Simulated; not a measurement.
**Ni(111) / 1 layer Zn(0001) / Ni(111): resistance against film thickness**

Aim: what a thin film of another metal adds to the resistance, first Ni(111) / 1 layer Zn(0001) / Ni(111).

Main program and level: unnamed code; plane-wave DFT, PBE, PAW files, collinear spin; ballistic transport by layer matching (Landauer), zero bias.

## Step 1: The starting structure

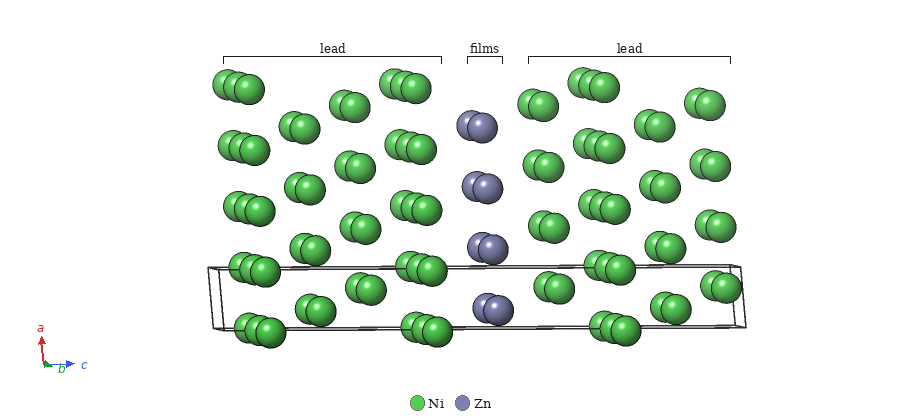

The cell as given, from the side, with the c axis across the page (nickel green, zinc blue). 4×2×1 cells are drawn. Some periodic images of atoms are drawn too.

The cell holds 9 atoms: 8 Ni and 1 Zn. Cell: a = 2.492 Å, b = 2.492 Å, c = 19.105 Å, α = 90.0°, β = 90.0°, γ = 120.0°. It derives from Ni and Zn. Regions: lead, 8 atoms (8 Ni); films, 1 atom (1 Zn). The structure is stacked along c, and the current runs across the ab planes.

## Step 2: With 1 layer

The film is laid into the lead at the lead's in-plane lattice, and the cell closes on the lead's own image. The mesh across the current, 34×34, is finer than the density's, because channels open and close sharply across the zone. Energies from -1 to 1 eV in steps of 0.036 eV cover the slope of the Fermi function at 300 K, so the program can form a conductance.

Input file input.yaml:

```yaml
crystal:
  lattice:
    - [2.4918442969, 0.0, 0.0]
    - [-1.2459221485, 2.1580004634, 0.0]
    - [0.0, 0.0, 19.1052683996]
  atoms:
    - { symbol: Ni, position: [0.0, 0.0, 0.0532466309], spin: 1.0 }
    - { symbol: Ni, position: [0.3333333333, 0.6666666667, 0.1597398926], spin: 1.0 }
    - { symbol: Ni, position: [0.6666666667, 0.3333333333, 0.2662331544], spin: 1.0 }
    - { symbol: Ni, position: [0.0, 0.0, 0.3727264162], spin: 1.0 }
    - { symbol: Zn, position: [0.3333333333, 0.6666666667, 0.5] }
    - { symbol: Ni, position: [0.6666666667, 0.3333333333, 0.6272735838], spin: 1.0 }
    - { symbol: Ni, position: [0.0, 0.0, 0.7337668456], spin: 1.0 }
    - { symbol: Ni, position: [0.3333333333, 0.6666666667, 0.8402601074], spin: 1.0 }
    - { symbol: Ni, position: [0.6666666667, 0.3333333333, 0.9467533691], spin: 1.0 }
magnetization:
  spin_polarized: true
kpoints:
  mp_grid: { grid: [17, 17, 2] }
hamiltonian:
  xc: pbe
scf:
  occupations: { method: fermi_dirac, width: 0.1 }
output:
  transmission: { leads: [[0, 1]], kmesh: [34, 34], e_range: [-1.0, 1.0], de: 0.036 }
  write_potential: true
  write_density: true
  volumetric_format: npy
  elf: true
```

On the command line:

```
$ dft run input.yaml --threads 4 --pin off --max-ram 8192MiB --backend cpu --events-out ev --progress --plain --runs-dir out
```

Numbers of over 12 decimals in the logs are rounded to 6 here.

What it wrote:

```text
Engine: dft, aarch64-unknown-linux-gnu
Pseudopotentials: kind: paw
Pseudopotential: Ni, paw, valence charge 18, recommended cutoff 420 eV (normal), Ni.paw
Pseudopotential: Zn, paw, valence charge 12, recommended cutoff 420 eV (normal), Zn.paw
Functional definition: PBE
  parameter kappa = 0.804
  parameter beta = 0.066725
  exchange = pbe_x(kappa = kappa, mu = beta*pi^2/3)
  correlation = pbe_c(beta = beta)
Crystal: 9 atoms, lattice volume = 102.737 Å³
Basis set: ecut = 420 eV, 1929 PW (Γ)
Bands: 99, of which v1, the nominal top of the filled ones, is band 78 counted from 1 (77 counted from 0)
Symmetry: 12 space group operations
Space group: P-3m1 (ITA 164), of the structure as read, at distance tolerance 4.7e-5 Å
Magnetic group: BNS 164.85 (UNI 1315), of the structure as read, at distance tolerance 4.7e-5 Å
k-points: 66 of 578
Non-local potential: Ni, projectors of the file, l = 0: 3, l = 1: 2, l = 2: 3, l = 3: 1
Non-local potential: Zn, projectors of the file, l = 0: 2, l = 1: 2, l = 2: 3, l = 3: 1
PAW form: soft (Blöchl's): semilocal exchange-correlation on the pseudo side does not see the compensation charge
PAW one-centre angular grid: Ni, 590 points (default); XC on 64 Gauss nodes
PAW one-centre angular grid: Zn, 590 points (default); XC on 64 Gauss nodes
Initial density: superposition of atomic densities (chi_scale 0.1, normalization cell)
Starting moments: Σ|m| = 8 μB on 8 of 9 sites
Initial wavefunctions: pseudopotential atomic-orbital guess
Functional: x = pbe(κ = 0.804, μ = 0.219515), c = pbe(β = 0.066725)
SCF iter   1: F=—  HF=-50030.471888 eV  |F-HF|=—  |Δ(HF+E_count)|=         —  Δρ=4.35e-2 (↑4.35e-2 ↓3.51e-2)  dr2=2.01e1  dr2_m=1.97e-1  M=6.090 μB ∫|m|=6.543 μB  β_m=0.30  ethr=3.10e-3  ⟨swp⟩=5.2  Hψ=40392  notcnv=0  defer=617
Mixer restart at iter 1: flushing history
preconditioner: auto → Kerker (q_TF=auto, 2.925 Å⁻¹)  [metal: Δε(μ)=0.000 eV  Ē_g=9.285 eV  σ=0.100 eV  W_gap=0.00  n_scr=22 (ndim 8)  ℏωp=35.1 eV  f_vac=0.000  D(μ)=14.24/eV (n_scr^D=180)]
spin=Collinear: Kerker preconditioning applied to the charge; magnetization (m = ρ↑ − ρ↓) channel mixes plain (no charge-response kernel on spin).
SCF iter   2: F=—  HF=-50031.002049 eV  |F-HF|=—  |Δ(HF+E_count)|=   5.30e-1  Δρ=3.40e-2 (↑1.67e-2 ↓3.40e-2)  dr2=2.12e1  dr2_m=3.48e-1  M=5.497 μB ∫|m|=6.003 μB  β_m=0.34  ethr=3.10e-3  ⟨swp⟩=2.0  Hψ=21855  notcnv=0  defer=1145
SCF iter   3: F=—  HF=-50033.552835 eV  |F-HF|=—  |Δ(HF+E_count)|=    2.55e0  Δρ=3.37e-2 (↑1.29e-2 ↓3.37e-2)  dr2=1.91e1  dr2_m=3.13e-1  M=5.214 μB ∫|m|=5.755 μB  β_m=0.09  ethr=3.10e-3  ⟨swp⟩=2.0  Hψ=14394  notcnv=0  defer=1145
SCF iter   4: F=—  HF=-50034.175591 eV  |F-HF|=—  |Δ(HF+E_count)|=   6.23e-1  Δρ=2.34e-2 (↑1.53e-2 ↓2.34e-2)  dr2=1.64e1  dr2_m=2.06e-1  M=5.233 μB ∫|m|=5.771 μB  β_m=0.21  ethr=3.10e-3  ⟨swp⟩=2.0  Hψ=15993  notcnv=0  defer=1208
SCF iter   5: F=—  HF=-50037.074462 eV  |F-HF|=—  |Δ(HF+E_count)|=    2.90e0  Δρ=1.39e-2 (↑1.08e-2 ↓1.39e-2)  dr2=4.35e0  dr2_m=3.82e-2  M=4.697 μB ∫|m|=5.319 μB  β_m=0.33  ethr=3.10e-3  ⟨swp⟩=3.1  Hψ=19048  notcnv=0  defer=1208
SCF iter   6: F=—  HF=-50036.790478 eV  |F-HF|=—  |Δ(HF+E_count)|=   2.84e-1  Δρ=1.22e-2 (↑5.31e-3 ↓1.22e-2)  dr2=5.46e-1  dr2_m=4.63e-2  M=4.489 μB ∫|m|=5.143 μB  β_m=0.52  ethr=2.79e-3  ⟨swp⟩=2.3  Hψ=16176  notcnv=0  defer=1226
SCF iter   7: F=—  HF=-50036.888520 eV  |F-HF|=—  |Δ(HF+E_count)|=   9.80e-2  Δρ=8.93e-3 (↑2.07e-3 ↓8.93e-3)  dr2=1.73e-1  dr2_m=2.04e-2  M=4.733 μB ∫|m|=5.387 μB  β_m=0.75  ethr=3.50e-4  ⟨swp⟩=2.0  Hψ=16080  notcnv=0  defer=1250
SCF iter   8: F=—  HF=-50036.863056 eV  |F-HF|=—  |Δ(HF+E_count)|=   2.55e-2  Δρ=3.60e-3 (↑2.20e-3 ↓3.60e-3)  dr2=4.75e-2  dr2_m=9.70e-4  M=4.749 μB ∫|m|=5.441 μB  β_m=0.79  ethr=1.11e-4  ⟨swp⟩=2.0  Hψ=16427  notcnv=0  defer=1250
SCF iter   9: F=—  HF=-50036.867602 eV  |F-HF|=—  |Δ(HF+E_count)|=   4.55e-3  Δρ=5.14e-3 (↑2.25e-3 ↓5.14e-3)  dr2=5.66e-2  dr2_m=2.42e-3  M=4.754 μB ∫|m|=5.450 μB  β_m=0.57  ethr=3.04e-5  ⟨swp⟩=2.0  Hψ=22431  notcnv=0  defer=1230
[...]
SCF iter  14: F=—  HF=-50036.862767 eV  |F-HF|=—  |Δ(HF+E_count)|=   6.86e-4  Δρ=5.35e-4 (↑1.73e-4 ↓5.35e-4)  dr2=1.87e-3  dr2_m=3.54e-5  M=4.771 μB ∫|m|=5.474 μB  β_m=0.49  ethr=2.07e-6  ⟨swp⟩=2.3  Hψ=16476  notcnv=0  defer=1230
SCF iter  15: F=—  HF=-50036.862706 eV  |F-HF|=—  |Δ(HF+E_count)|=   6.13e-5  Δρ=2.06e-4 (↑8.51e-5 ↓2.06e-4)  dr2=2.02e-4  dr2_m=5.33e-6  M=4.774 μB ∫|m|=5.476 μB  β_m=0.41  ethr=1.20e-6  ⟨swp⟩=1.0  Hψ=13068  notcnv=0  defer=1230
SCF iter  16: F=—  HF=-50036.862716 eV  |F-HF|=—  |Δ(HF+E_count)|=   1.03e-5  Δρ=9.59e-5 (↑3.96e-5 ↓9.59e-5)  dr2=1.21e-5  dr2_m=1.93e-6  M=4.773 μB ∫|m|=5.476 μB  β_m=0.55  ethr=1.30e-7  ⟨swp⟩=1.0  Hψ=13068  notcnv=0  defer=1230
SCF iter  17: F=—  HF=-50036.862720 eV  |F-HF|=—  |Δ(HF+E_count)|=   3.33e-6  Δρ=8.14e-5 (↑1.81e-5 ↓8.14e-5)  dr2=2.05e-5  dr2_m=1.35e-6  M=4.773 μB ∫|m|=5.475 μB  β_m=0.55  ethr=7.78e-9  ⟨swp⟩=2.0  Hψ=17707  notcnv=0  defer=1230
SCF iter  18: F=—  HF=-50036.862720 eV  |F-HF|=—  |Δ(HF+E_count)|=   3.70e-7  Δρ=2.57e-5 (↑5.30e-6 ↓2.57e-5)  dr2=2.78e-6  dr2_m=1.29e-7  M=4.773 μB ∫|m|=5.475 μB  β_m=0.55  ethr=7.78e-9  ⟨swp⟩=1.6  Hψ=14050  notcnv=0  defer=1230
SCF iter  19: F=—  HF=-50036.862720 eV  |F-HF|=—  |Δ(HF+E_count)|=   6.78e-8  Δρ=7.88e-6 (↑3.95e-6 ↓7.88e-6)  dr2=1.87e-7  dr2_m=1.51e-8  M=4.773 μB ∫|m|=5.475 μB  β_m=0.62  ethr=1.78e-9  ⟨swp⟩=1.0  Hψ=13068  notcnv=0  defer=1230
SCF iter  20: F=—  HF=-50036.862720 eV  |F-HF|=—  |Δ(HF+E_count)|=   2.95e-8  Δρ=2.35e-6 (↑1.84e-6 ↓2.35e-6)  dr2=6.29e-8  dr2_m=1.76e-9  M=4.773 μB ∫|m|=5.475 μB  β_m=0.62  ethr=1.20e-10  ⟨swp⟩=2.3  Hψ=17322  notcnv=0  defer=1230
SCF iter  21: F=—  HF=-50036.862720 eV  |F-HF|=—  |Δ(HF+E_count)|=   1.10e-9  Δρ=4.68e-6 (↑8.90e-7 ↓4.68e-6)  dr2=3.02e-8  dr2_m=3.82e-9  M=4.773 μB ∫|m|=5.475 μB  β_m=0.65  ethr=4.03e-11  ⟨swp⟩=1.0  Hψ=13068  notcnv=0  defer=1230
SCF iter  22: F=—  HF=-50036.862720 eV  |F-HF|=—  |Δ(HF+E_count)|=   6.38e-9  Δρ=9.96e-6 (↑2.79e-6 ↓9.96e-6)  dr2=6.40e-7  dr2_m=1.25e-8  M=4.773 μB ∫|m|=5.475 μB  β_m=0.55  ethr=1.93e-11  ⟨swp⟩=2.0  Hψ=18176  notcnv=0  defer=1230
SCF iter  23: F=-50036.862720 eV  HF=-50036.862720 eV  |F-HF|=1.92e-8  |Δ(HF+E_count)|=   5.81e-9  Δρ=2.20e-6 (↑7.34e-7 ↓2.20e-6)  dr2=1.97e-8  dr2_m=5.46e-10  M=4.773 μB ∫|m|=5.475 μB  ethr=1.93e-11  ⟨swp⟩=8.8  Hψ=50226  notcnv=0
SCF 1 converged in 23 iterations: F = -50036.862720 eV  dr2 = 1.97e-8
  greatest PAW one-centre occupation: 1.001 electrons in one spin orbital (limit 2), on the Ni atom at site 5 (counted from 0), in its partial waves of l = 1
transmission: 665 of 6612 steps passed
transmission: 1324 of 6612 steps passed
[...]
transmission: 6612 of 6612 steps passed
SCF converged after 23 iterations
Magnetization: 4.7726 μB (80.3863 up, 75.6137 down)
Absolute magnetization: 5.4814 μB (∫|ρ↑−ρ↓|, with the PAW one-centre terms)
Spin contamination: 0.0639 ħ² per cell (⟨S²⟩ above its minimum at these occupations)
Per-site moments (μB) at R_I (Å): [(0.671566, 1.027886), (0.672488, 1.027886), (0.661274, 1.027886), (0.529716, 1.027886), (-0.00114319, 1.027886), (0.529716, 1.027886), (0.661274, 1.027886), (0.672488, 1.027886), (0.671566, 1.027886)]
Free energy (F): -50036.862720 eV
Harris-Foulkes:  -50036.862720 eV  (|F-HF|=1.92e-8)
Internal energy: -50036.415746 eV  (E = F + TS)
E sigma→0 (E₀):  -50036.639233 eV
Entropy (-TS):   -0.446974 eV (-49.664 meV/atom)
Fermi energy:    16.943608 eV
--- Per-component energies (eV) ---
  E_band       = -2321.703759
  E_kinetic    = 2387.438039
  E_local      = -35774.057871  (includes V_loc(G=0)·N_el)
  E_nonlocal   = 5698.257546
  E_hartree    = 15445.039342
  E_xc         = -815.315477
  E_vxc        = -926.325173  (∫ρ·V_xc dr)
  E_paw        = -14864.538354  (= ΣΔE_a)
  E_vpaw       = -4597.107382  (= ΣTr[D̂ρ^β])
  E_aug_tail   = 0.003748  (compensation charges beyond the density's cutoff)
  E_ewald      = -22113.242719
  E_smearing   = -0.446974  (= −TS)
  E_closure    = 0.000000  (closes the sum)
  Σ components = -50036.862720   (vs F -50036.862720, Δ=0.00e0)
--- Band table (eV; the first three rows and the last of 132) ---
  k-point 0 ↑: bands = [... 74 lower, 15.7041, 15.8048, 15.8048, 15.9530, 15.9729, 15.9729, 16.1573, 16.1573, ... 17 higher]
  k-point 1 ↑: bands = [... 74 lower, 15.7039, 15.8053, 15.8053, 15.9717, 15.9717, 16.1593, 16.1593, 16.2049, ... 17 higher]
  k-point 2 ↑: bands = [... 74 lower, 15.7277, 15.7282, 15.8160, 15.8598, 15.9759, 16.0626, 16.1609, 16.2594, ... 17 higher]
  k-point 65 ↓: bands = [... 74 lower, 17.0122, 17.0719, 17.0883, 18.9632, 19.7106, 21.1103, 21.2970, 21.3681, ... 17 higher]
--- Transmission ---
  basis      : 55 plane waves across, 29 finite elements along
  points     : 114, standing for a mesh of 34 x 34
  filling    : by the input's occupations and mesh, since the crystals that have channels conduct as metals do. If one of these is a semiconductor, that mesh has misplaced its level
  energies   : 56 from -1.000000 to 0.980000 eV about the Fermi level, 0.036000 eV apart; the leads are filled to 0.000000 eV, and channels, transmission and decay are at 0.008000 eV
  crystal 0  : Ni1, at the sites [0, 1], period 2.0346 Å, over 16.28 Å; its Hamiltonian steps by up to 1.0 meV
    offset         : up to 0.0000 Å between an atom of the period and one for which it stands
    filled         : 17.4 meV under the level at which it is neutral
    channels       : 6.254325e-1 up, 1.766436e0 down
    conductance    : 1.7039e15 S/m² at 300 K; may be off by some 0.0 % by where its bands' edges are placed, 1.8 % from the k-mesh, 1.0 % from the distance to neutral
    slowest decay  : 0.0532 /Å at (0.2941, 0.1471)
  junction   : crystal 0 to crystal 0, 0.69 to 17.76 Å
    transmission   : 5.299222e-1 up, 6.657271e-1 down
    conductance    : 8.6172e14 S/m² at 300 K (8.7167e14 on every other point, 8.5718e14 on every other energy)
    error estimate : 0.5 % from the energy spacing and 1.0 % from band edges of the leads and from resonances (wavevectors taken as independent; lower de), 1.3 % from the k-mesh, 1.0 % from the steps of its leads' Hamiltonians or their offsets (lay more layers), 0.4 % from the distance to neutral
    resistance     : 3.2273e-4 Ω µm² beyond half of each lead's own
```

The job ended after 3.1 min (4 threads of Arm Neoverse V2, shared host; peak memory 1.2 GiB; 11 min of CPU time).

In the SCF lines HF is the Harris–Foulkes energy and dr2 the Hartree energy of the density residual, in eV; the loop may stop once dr2 is under the threshold and the program's other checks hold. Hψ counts applications of the Hamiltonian.

This step gave:

- free energy: -50036.8627 eV
- energy at zero smearing: -50036.6392 eV
- Fermi energy: 16.94 eV
- magnetization: 4.773 μB
- absolute magnetization: 5.481 μB
- cell area: 5.377 Å²
- step of the lead's potential: 1 meV
- ballistic conductance of the lead: 1.70e15 S/m²
- estimated errors of the lead's conductance: 0, 1.8, 1 % (band edges, k-mesh, distance from neutral)
- lead conductance per cell: 1.183 G₀
- conductance of the junction: 8.62e14 S/m²
- junction conductance per cell: 0.5981 G₀
- estimated errors of the junction's conductance: 0.5, 1, 1.3, 1, 0.4 % (energy step, band edges, k-mesh, leads' steps, distance from neutral)
- area resistance that the stack adds (contact term taken off, spin by spin): 0.3227 fΩ m²

Per spin. Transmission, zone mean against energy, zero at the Fermi level:

```
energy (eV)   T up  T down
     -1.000  0.728   0.373
     -0.784  0.736   0.491
     -0.604  0.592   0.534
     -0.388  0.447   0.581
     -0.208  0.484   0.684
     -0.100  0.494   0.704
      0.008  0.530   0.666
      0.188  0.543   0.554
      0.404  0.584   0.490
      0.584  0.601   0.537
      0.800  0.632   0.565
```

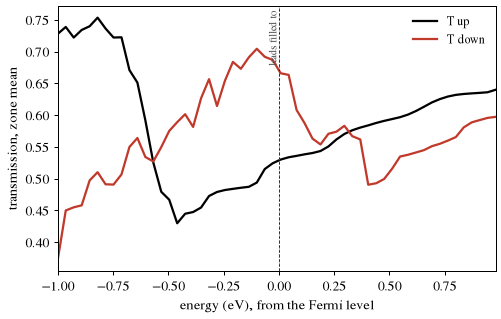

Transmission, zone mean against energy.

Per spin. The open channels, zone mean by energy, zero at the Fermi level:

```
energy (eV)  lead up  lead down
     -1.000     1.70       1.39
     -0.784     1.90       1.62
     -0.604     1.71       1.49
     -0.388    0.551       1.49
     -0.208    0.584       1.53
      0.008    0.625       1.77
      0.188    0.677       1.49
      0.404    0.703      0.579
      0.584    0.729      0.636
      0.800     0.75      0.672
```

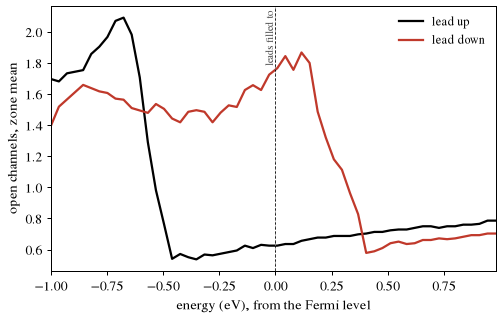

Open channels, zone mean against energy.

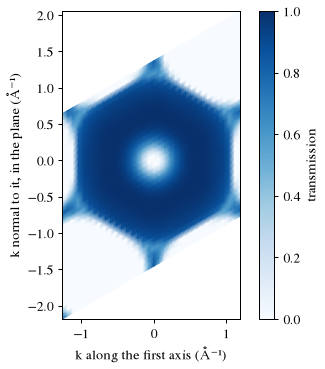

Transmission over k1 and k2. At 0.0080 eV from the Fermi level, spin up.

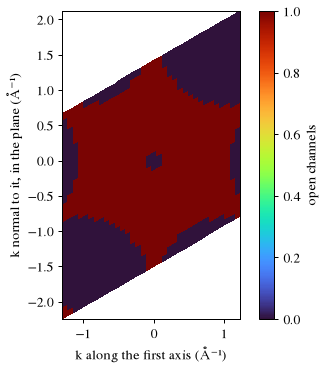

Open channels over k1 and k2. At 0.0080 eV from the Fermi level, spin up.

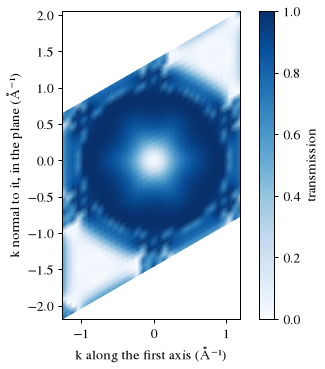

Transmission over k1 and k2. At 0.0080 eV from the Fermi level, spin down.

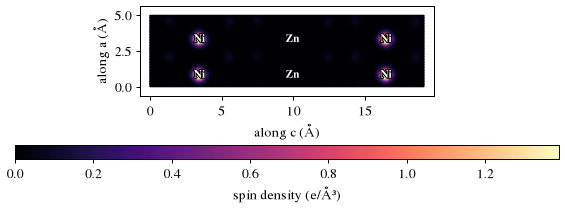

Spin density in the ca plane at fractional y = 0.667, with atoms of Ni and Zn within 0.2 Å of it.

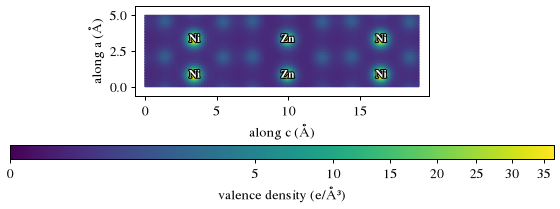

Valence density in the ca plane at fractional y = 0.667, with atoms of Ni and Zn within 0.2 Å of it. It is the smooth field of the valence electrons, not physical close to the nuclei. The colour scale is stretched toward low values.

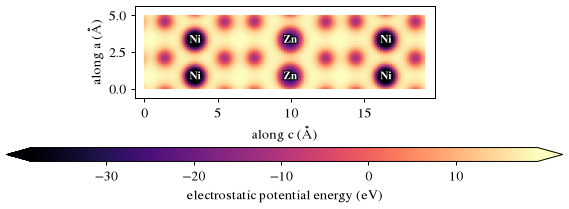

Electrostatic potential energy in the ca plane at fractional y = 0.667, with atoms of Ni and Zn within 0.2 Å of it. With pseudopotentials it is smooth inside the atoms' cores, unlike the true potential.

The lead's potential steps by 1 meV from period to period, small in itself. The program estimates the junction's conductance to 1.3 % from the k-mesh, 0.4 % from the leads' distance from neutral and 1 % from their steps.

By hand: 1/G − 1/G_lead = 1/0.8617 − 1/1.704 = 0.574 fΩ m² with G in 10¹⁵ S/m²; the program, which takes the two spins apart, gives 0.323.

(Part 1 of 2 ends here.)

[Logs are printed without paths, hosts, clocks, repeated set-up lines and the standing remarks that a program may print on its own settings, such as how far it seeks lower states.]

[Hosts, paths, dates, database ids (printed as entryN), source tags and the programs' standing remarks are cut or masked in the printed files.]
